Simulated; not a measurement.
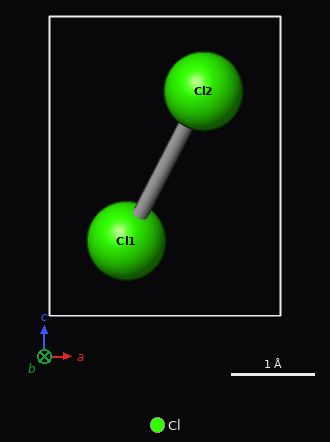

Fig. 1: The starting structure (ball-and-stick view of the cell of the calculation, along the b axis; atoms are numbered from 1 in the order of the input). An atom can appear more than once, as a periodic image. Near neighbours in the periodic cell (some may lie outside the picture): Cl has 6 Cl at 2.60 Å.

# Geometry relaxation of Cl (charge +10) (part 1 of 2)

The run: geometry relaxation of Cl (P6₃/mmc, 2 atoms in the cell, total charge +10). Method and program: DFT, PBEsol, plane waves, PAW, no spin polarisation.

Some settings of this run were made unusual or wrong on purpose. Figures and captions count atoms from 1; the log counts them from 0 in places.

Output:
```
The last accepted step is kept in [file] (removed where the run ends without a failure and the disk answers)
Engine: dft, aarch64-unknown-linux-gnu
Pseudopotentials: kind: paw
Pseudopotential: Cl, paw, valence charge 7, recommended cutoff 420 eV (normal), Cl.paw
Functional definition: PBEsol
  exchange = pbesol_x
  correlation = pbesol_c
Crystal: 2 atoms, lattice volume = 32.907 Å³
Basis set: ecut = 420 eV, 673 PW (Γ), exchange–correlation on 48×48×50 points (8 copies of the dense FFT grid, shifted against one another)
Bands: 6, of which v1, the nominal top of the filled ones, is band 2 counted from 1 (1 counted from 0)
Symmetry: 24 space group operations
Space group: P63/mmc (ITA 194), of the structure as read, at distance tolerance 3.2e-5 Å
k-points: 135 of 1800
Non-local potential: Cl, projectors of the file, l = 0: 2, l = 1: 2, l = 2: 2
PAW form: soft (Blöchl's): semilocal exchange-correlation on the pseudo side does not see the compensation charge
PAW frozen core: Cl, regenerated for the run's functional, and the local potential with it (the file was generated under x = pbe(κ = 0.804, μ = 0.2195149727645171), c = pbe(β = 0.06672455060314922))
PAW one-centre angular grid: Cl, 110 points (default); XC on 64 Gauss nodes
Initial density: superposition of atomic densities (neutral atoms scaled as one to the charged cell's electrons: chi_scale 0, normalization atom), corrected by the library's trained network
Initial wavefunctions: pseudopotential atomic-orbital guess
Functional: x = pbesol(κ = 0.804, μ = 0.12345679012345678), c = pbesol(β = 0.046)
SCF iter   1: F=—  HF=-2149.608765 eV  |F-HF|=—  |Δ(HF+E_count)|=         —  Δρ=8.40e-2  dr2=2.04e0  ethr=1.77e-3  ⟨swp⟩=6.4  Hψ=8484  notcnv=0
preconditioner: auto → none  [insulator: Δε(μ)=9.057 eV  Ē_g=12.333 eV  σ=0.080 eV  W_gap=1.00  n_scr=2 (ndim 8)  ℏωp=12.9 eV  f_vac=0.000  D(μ)=0.00/eV (n_scr^D=0)  ε∞_Penn≈2.1]
SCF iter   2: F=—  HF=-2149.218803 eV  |F-HF|=—  |Δ(HF+E_count)|=   3.90e-1  Δρ=4.07e-2  dr2=4.62e-1  ethr=1.77e-3  ⟨swp⟩=2.0  Hψ=2700  notcnv=0
SCF iter   3: F=—  HF=-2149.189411 eV  |F-HF|=—  |Δ(HF+E_count)|=   2.94e-2  Δρ=2.78e-3  dr2=5.81e-4  ethr=1.77e-3  ⟨swp⟩=2.0  Hψ=1620  notcnv=0
SCF iter   4: F=—  HF=-2149.189709 eV  |F-HF|=—  |Δ(HF+E_count)|=   2.98e-4  Δρ=1.10e-4  dr2=1.02e-6  ethr=1.45e-5  ⟨swp⟩=1.4  Hψ=902  notcnv=0
SCF iter   5: F=—  HF=-2149.189702 eV  |F-HF|=—  |Δ(HF+E_count)|=   7.12e-6  Δρ=1.01e-5  dr2=9.59e-9  ethr=2.54e-8  ⟨swp⟩=1.9  Hψ=1025  notcnv=0
SCF iter   6: F=-2149.189702 eV  HF=-2149.189702 eV  |F-HF|=5.91e-12  |Δ(HF+E_count)|=  1.28e-10  Δρ=8.62e-7  dr2=8.88e-11  ethr=2.40e-10  ⟨swp⟩=2.5  Hψ=2554  notcnv=0
SCF 1 converged in 6 iterations: F = -2149.189702 eV  dr2 = 8.88e-11
  greatest PAW one-centre occupation: 0.878 electrons in one spin orbital (limit 2), on the Cl atom at site 1 (counted from 0), in its partial waves of l = 0
relax step   1: F+E_penalty+E_count = -2149.18970198 eV  Δ(F+E_penalty+E_count) = +0.000e0 eV  max|allowed force component| = 1.272e-17 eV/Å  Δτ_max = 0.0000 Å  P = -118.228 GPa  Ω = 32.907 Å³  fix = [volume]  reactions: volume -118.228 GPa  (6 SCF iters, dr2 threshold 1.00e-7 eV, accepted)
Basis set: ecut = 420 eV, 625 PW (Γ), exchange–correlation on 48×48×50 points (8 copies of the dense FFT grid, shifted against one another)
Initial density: handed on by an earlier stage of this run
Initial wavefunctions: those handed on with the density
iter 1 solved again at ethr=9.10e-5 eV; its pass at ethr=3.10e-3 eV (dr2=3.64e-3 eV) is discarded
SCF iter   1: F=—  HF=-2150.549556 eV  |F-HF|=—  |Δ(HF+E_count)|=         —  Δρ=5.53e-3  dr2=3.62e-3  ethr=9.10e-5  ⟨swp⟩=1.0  Hψ=10339  notcnv=0
preconditioner: auto → none  [insulator: Δε(μ)=10.046 eV  Ē_g=13.341 eV  σ=0.080 eV  W_gap=1.00  n_scr=2 (ndim 8)  ℏωp=12.9 eV  f_vac=0.176  D(μ)=0.00/eV (n_scr^D=0)  ε∞_Penn≈1.9]
SCF iter   2: F=—  HF=-2150.552011 eV  |F-HF|=—  |Δ(HF+E_count)|=   2.45e-3  Δρ=2.83e-3  dr2=9.31e-4  ethr=9.06e-5  ⟨swp⟩=1.0  Hψ=810  notcnv=0
SCF iter   3: F=—  HF=-2150.552876 eV  |F-HF|=—  |Δ(HF+E_count)|=   8.65e-4  Δρ=4.28e-5  dr2=1.52e-7  ethr=2.33e-5  ⟨swp⟩=2.0  Hψ=1078  notcnv=0
SCF iter   4: F=—  HF=-2150.552854 eV  |F-HF|=—  |Δ(HF+E_count)|=   2.23e-5  Δρ=4.76e-6  dr2=1.78e-9  ethr=3.79e-9  ⟨swp⟩=4.2  Hψ=2052  notcnv=0
SCF iter   5: F=-2150.552854 eV  HF=-2150.552854 eV  |F-HF|=2.73e-12  |Δ(HF+E_count)|=   1.08e-9  Δρ=1.21e-7  dr2=1.82e-12  ethr=4.44e-11  ⟨swp⟩=1.0  Hψ=2295  notcnv=0
SCF 2 converged in 5 iterations: F = -2150.552854 eV  dr2 = 1.82e-12
  greatest PAW one-centre occupation: 0.879 electrons in one spin orbital (limit 2), on the Cl atom at site 1 (counted from 0), in its partial waves of l = 0
relax step   2: F+E_penalty+E_count = -2150.55285391 eV  Δ(F+E_penalty+E_count) = -1.363e0 eV  max|allowed force component| = 1.850e-17 eV/Å  Δτ_max = 0.0000 Å  P = -120.030 GPa  Ω = 32.907 Å³  energy of the carried Pulay correction = +3.271e-6 eV  fix = [volume]  reactions: volume -120.030 GPa  (5 SCF iters, dr2 threshold 2.00e-7 eV, accepted)
iter 1 solved again at ethr=1.02e-4 eV; its pass at ethr=3.10e-3 eV (dr2=4.08e-3 eV) is discarded
SCF iter   1: F=—  HF=-2151.804381 eV  |F-HF|=—  |Δ(HF+E_count)|=         —  Δρ=5.80e-3  dr2=4.07e-3  ethr=1.02e-4  ⟨swp⟩=1.0  Hψ=10136  notcnv=0
preconditioner: auto → none  [insulator: Δε(μ)=10.242 eV  Ē_g=13.384 eV  σ=0.080 eV  W_gap=1.00  n_scr=2 (ndim 8)  ℏωp=12.9 eV  f_vac=0.147  D(μ)=0.00/eV (n_scr^D=0)  ε∞_Penn≈1.9]
SCF iter   2: F=—  HF=-2151.807019 eV  |F-HF|=—  |Δ(HF+E_count)|=   2.64e-3  Δρ=2.96e-3  dr2=1.04e-3  ethr=1.02e-4  ⟨swp⟩=1.0  Hψ=810  notcnv=0
SCF iter   3: F=—  HF=-2151.807944 eV  |F-HF|=—  |Δ(HF+E_count)|=   9.25e-4  Δρ=4.37e-5  dr2=1.64e-7  ethr=2.61e-5  ⟨swp⟩=2.0  Hψ=1041  notcnv=0
SCF iter   4: F=—  HF=-2151.807924 eV  |F-HF|=—  |Δ(HF+E_count)|=   1.94e-5  Δρ=5.63e-6  dr2=2.25e-9  ethr=4.11e-9  ⟨swp⟩=4.4  Hψ=2080  notcnv=0
SCF iter   5: F=-2151.807924 eV  HF=-2151.807924 eV  |F-HF|=4.55e-13  |Δ(HF+E_count)|=   1.77e-9  Δρ=1.04e-7  dr2=1.56e-12  ethr=5.64e-11  ⟨swp⟩=1.0  Hψ=2295  notcnv=0
SCF 3 converged in 5 iterations: F = -2151.807924 eV  dr2 = 1.56e-12
  greatest PAW one-centre occupation: 0.880 electrons in one spin orbital (limit 2), on the Cl atom at site 1 (counted from 0), in its partial waves of l = 0
relax step   3: F+E_penalty+E_count = -2151.80792445 eV  Δ(F+E_penalty+E_count) = -1.255e0 eV  max|allowed force component| = 4.626e-18 eV/Å  Δτ_max = 0.0000 Å  P = -121.643 GPa  Ω = 32.907 Å³  energy of the carried Pulay correction = +6.707e-6 eV  fix = [volume]  reactions: volume -121.643 GPa  (5 SCF iters, dr2 threshold 2.00e-7 eV, accepted)
iter 1 solved again at ethr=1.07e-4 eV; its pass at ethr=3.10e-3 eV (dr2=4.28e-3 eV) is discarded
SCF iter   1: F=—  HF=-2152.832488 eV  |F-HF|=—  |Δ(HF+E_count)|=         —  Δρ=5.87e-3  dr2=4.26e-3  ethr=1.07e-4  ⟨swp⟩=1.0  Hψ=9880  notcnv=0
preconditioner: auto → none  [insulator: Δε(μ)=10.538 eV  Ē_g=13.423 eV  σ=0.080 eV  W_gap=1.00  n_scr=2 (ndim 8)  ℏωp=12.9 eV  f_vac=0.133  D(μ)=0.00/eV (n_scr^D=0)  ε∞_Penn≈1.9]
SCF iter   2: F=—  HF=-2152.835066 eV  |F-HF|=—  |Δ(HF+E_count)|=   2.58e-3  Δρ=2.98e-3  dr2=1.09e-3  ethr=1.07e-4  ⟨swp⟩=1.0  Hψ=810  notcnv=0
SCF iter   3: F=—  HF=-2152.835966 eV  |F-HF|=—  |Δ(HF+E_count)|=   9.00e-4  Δρ=4.04e-5  dr2=1.35e-7  ethr=2.72e-5  ⟨swp⟩=1.0  Hψ=810  notcnv=0
SCF iter   4: F=—  HF=-2152.835942 eV  |F-HF|=—  |Δ(HF+E_count)|=   2.46e-5  Δρ=9.16e-6  dr2=4.52e-9  ethr=3.38e-9  ⟨swp⟩=5.0  Hψ=2295  notcnv=0
SCF iter   5: F=-2152.835942 eV  HF=-2152.835942 eV  |F-HF|=2.73e-12  |Δ(HF+E_count)|=   4.38e-9  Δρ=2.56e-7  dr2=5.65e-12  ethr=1.13e-10  ⟨swp⟩=1.0  Hψ=2295  notcnv=0
SCF 4 converged in 5 iterations: F = -2152.835942 eV  dr2 = 5.65e-12
relax step   4: F+E_penalty+E_count = -2152.83594189 eV  Δ(F+E_penalty+E_count) = -1.028e0 eV  max|allowed force component| = 5.204e-18 eV/Å  Δτ_max = 0.0000 Å  P = -122.918 GPa  Ω = 32.907 Å³  energy of the carried Pulay correction = +1.017e-5 eV  fix = [volume]  reactions: volume -122.918 GPa  (5 SCF iters, dr2 threshold 2.00e-7 eV, accepted)
Basis set: ecut = 420 eV, 627 PW (Γ), exchange–correlation on 48×48×50 points (8 copies of the dense FFT grid, shifted against one another)
iter 1 solved again at ethr=1.17e-4 eV; its pass at ethr=3.10e-3 eV (dr2=4.70e-3 eV) is discarded
SCF iter   1: F=—  HF=-2153.589701 eV  |F-HF|=—  |Δ(HF+E_count)|=         —  Δρ=6.10e-3  dr2=4.67e-3  ethr=1.17e-4  ⟨swp⟩=1.0  Hψ=9763  notcnv=0
preconditioner: auto → none  [insulator: Δε(μ)=10.827 eV  Ē_g=13.456 eV  σ=0.080 eV  W_gap=1.00  n_scr=2 (ndim 8)  ℏωp=12.9 eV  f_vac=0.126  D(μ)=0.00/eV (n_scr^D=0)  ε∞_Penn≈1.9]
SCF iter   2: F=—  HF=-2153.592300 eV  |F-HF|=—  |Δ(HF+E_count)|=   2.60e-3  Δρ=3.09e-3  dr2=1.19e-3  ethr=1.17e-4  ⟨swp⟩=1.0  Hψ=810  notcnv=0
SCF iter   3: F=—  HF=-2153.593217 eV  |F-HF|=—  |Δ(HF+E_count)|=   9.18e-4  Δρ=3.83e-5  dr2=1.06e-7  ethr=2.98e-5  ⟨swp⟩=1.0  Hψ=810  notcnv=0
SCF iter   4: F=—  HF=-2153.593183 eV  |F-HF|=—  |Δ(HF+E_count)|=   3.39e-5  Δρ=1.03e-5  dr2=5.27e-9  ethr=2.64e-9  ⟨swp⟩=5.0  Hψ=2295  notcnv=0
SCF iter   5: F=-2153.593183 eV  HF=-2153.593183 eV  |F-HF|=1.00e-11  |Δ(HF+E_count)|=   4.99e-9  Δρ=6.50e-7  dr2=2.19e-11  ethr=1.32e-10  ⟨swp⟩=1.0  Hψ=2295  notcnv=0
SCF 5 converged in 5 iterations: F = -2153.593183 eV  dr2 = 2.19e-11
  greatest PAW one-centre occupation: 0.881 electrons in one spin orbital (limit 2), on the Cl atom at site 1 (counted from 0), in its partial waves of l = 0
relax step   5: F+E_penalty+E_count = -2153.59318350 eV  Δ(F+E_penalty+E_count) = -7.572e-1 eV  max|allowed force component| = 7.228e-19 eV/Å  Δτ_max = 0.0000 Å  P = -123.821 GPa  Ω = 32.907 Å³  energy of the carried Pulay correction = +1.374e-5 eV  fix = [volume]  reactions: volume -123.821 GPa  (5 SCF iters, dr2 threshold 2.00e-7 eV, accepted)
iter 1 solved again at ethr=1.35e-4 eV; its pass at ethr=3.10e-3 eV (dr2=5.40e-3 eV) is discarded
SCF iter   1: F=—  HF=-2154.008490 eV  |F-HF|=—  |Δ(HF+E_count)|=         —  Δρ=6.48e-3  dr2=5.36e-3  ethr=1.35e-4  ⟨swp⟩=1.0  Hψ=9655  notcnv=0
preconditioner: auto → none  [insulator: Δε(μ)=11.105 eV  Ē_g=13.482 eV  σ=0.080 eV  W_gap=1.00  n_scr=2 (ndim 8)  ℏωp=12.9 eV  f_vac=0.129  D(μ)=0.00/eV (n_scr^D=0)  ε∞_Penn≈1.9]
SCF iter   2: F=—  HF=-2154.011154 eV  |F-HF|=—  |Δ(HF+E_count)|=   2.66e-3  Δρ=3.28e-3  dr2=1.37e-3  ethr=1.34e-4  ⟨swp⟩=1.0  Hψ=810  notcnv=0
SCF iter   3: F=—  HF=-2154.012122 eV  |F-HF|=—  |Δ(HF+E_count)|=   9.67e-4  Δρ=3.62e-5  dr2=7.47e-8  ethr=3.42e-5  ⟨swp⟩=1.0  Hψ=810  notcnv=0
SCF iter   4: F=—  HF=-2154.012110 eV  |F-HF|=—  |Δ(HF+E_count)|=   1.17e-5  Δρ=1.14e-5  dr2=5.72e-9  ethr=1.87e-9  ⟨swp⟩=5.0  Hψ=2295  notcnv=0
SCF iter   5: F=-2154.012110 eV  HF=-2154.012110 eV  |F-HF|=5.23e-11  |Δ(HF+E_count)|=   5.34e-9  Δρ=1.36e-6  dr2=8.13e-11  ethr=1.43e-10  ⟨swp⟩=1.0  Hψ=2295  notcnv=0
SCF 6 converged in 5 iterations: F = -2154.012110 eV  dr2 = 8.13e-11
relax step   6: F+E_penalty+E_count = -2154.01210987 eV  Δ(F+E_penalty+E_count) = -4.189e-1 eV  max|allowed force component| = 3.614e-19 eV/Å  Δτ_max = 0.0000 Å  P = -124.301 GPa  Ω = 32.907 Å³  energy of the carried Pulay correction = +1.753e-5 eV  fix = [volume]  reactions: volume -124.301 GPa  (5 SCF iters, dr2 threshold 2.00e-7 eV, accepted)
iter 1 solved again at ethr=3.26e-5 eV; its pass at ethr=3.10e-3 eV (dr2=1.30e-3 eV) is discarded
SCF iter   1: F=—  HF=-2154.061975 eV  |F-HF|=—  |Δ(HF+E_count)|=         —  Δρ=3.18e-3  dr2=1.29e-3  ethr=3.26e-5  ⟨swp⟩=1.0  Hψ=9703  notcnv=0
preconditioner: auto → none  [insulator: Δε(μ)=11.245 eV  Ē_g=13.491 eV  σ=0.080 eV  W_gap=1.00  n_scr=2 (ndim 8)  ℏωp=12.9 eV  f_vac=0.127  D(μ)=0.00/eV (n_scr^D=0)  ε∞_Penn≈1.9]
SCF iter   2: F=—  HF=-2154.062581 eV  |F-HF|=—  |Δ(HF+E_count)|=   6.05e-4  Δρ=1.61e-3  dr2=3.31e-4  ethr=3.24e-5  ⟨swp⟩=1.0  Hψ=810  notcnv=0
SCF iter   3: F=—  HF=-2154.062798 eV  |F-HF|=—  |Δ(HF+E_count)|=   2.18e-4  Δρ=1.65e-5  dr2=1.13e-8  ethr=8.26e-6  ⟨swp⟩=1.0  Hψ=810  notcnv=0
SCF iter   4: F=—  HF=-2154.062791 eV  |F-HF|=—  |Δ(HF+E_count)|=   6.95e-6  Δρ=5.72e-6  dr2=1.44e-9  ethr=2.84e-10  ⟨swp⟩=4.7  Hψ=2170  notcnv=0
SCF iter   5: F=-2154.062791 eV  HF=-2154.062791 eV  |F-HF|=5.23e-11  |Δ(HF+E_count)|=   1.34e-9  Δρ=1.17e-6  dr2=6.47e-11  ethr=3.60e-11  ⟨swp⟩=1.0  Hψ=2295  notcnv=0
SCF 7 converged in 5 iterations: F = -2154.062791 eV  dr2 = 6.47e-11
relax step   7: F+E_penalty+E_count = -2154.06279146 eV  Δ(F+E_penalty+E_count) = -5.068e-2 eV  max|allowed force component| = 1.373e-18 eV/Å  Δτ_max = 0.0000 Å  P = -124.359 GPa  Ω = 32.907 Å³  energy of the carried Pulay correction = +1.939e-5 eV  fix = [volume]  reactions: volume -124.359 GPa  (5 SCF iters, dr2 threshold 2.00e-7 eV, accepted)
iter 1 solved again at ethr=7.67e-9 eV; its pass at ethr=3.10e-3 eV (dr2=3.07e-7 eV) is discarded
SCF iter   1: F=—  HF=-2154.062813 eV  |F-HF|=—  |Δ(HF+E_count)|=         —  Δρ=5.26e-5  dr2=3.53e-7  ethr=7.67e-9  ⟨swp⟩=3.2  Hψ=8985  notcnv=0
preconditioner: auto → none  [insulator: Δε(μ)=11.242 eV  Ē_g=13.491 eV  σ=0.080 eV  W_gap=1.00  n_scr=2 (ndim 8)  ℏωp=12.9 eV  f_vac=0.129  D(μ)=0.00/eV (n_scr^D=0)  ε∞_Penn≈1.9]
SCF iter   2: F=-2154.062806 eV  HF=-2154.062806 eV  |F-HF|=5.72e-8  |Δ(HF+E_count)|=   7.10e-6  Δρ=2.67e-5  dr2=8.98e-8  ethr=4.69e-9  ⟨swp⟩=2.0  Hψ=2565  notcnv=0
SCF 8 converged in 2 iterations: F = -2154.062806 eV  dr2 = 8.98e-8
```

Timing: the run behind this (2 atoms in its input) took 16 s on one thread of Arm Neoverse V1, with a peak memory of 0.31 GiB. Launch command: `dft run input.yaml --threads 1 --pin off --max-ram 2048MiB --backend cpu --events-out ev --progress --plain --runs-dir out`. The host was shared, so the time is rough. The program was a development build.
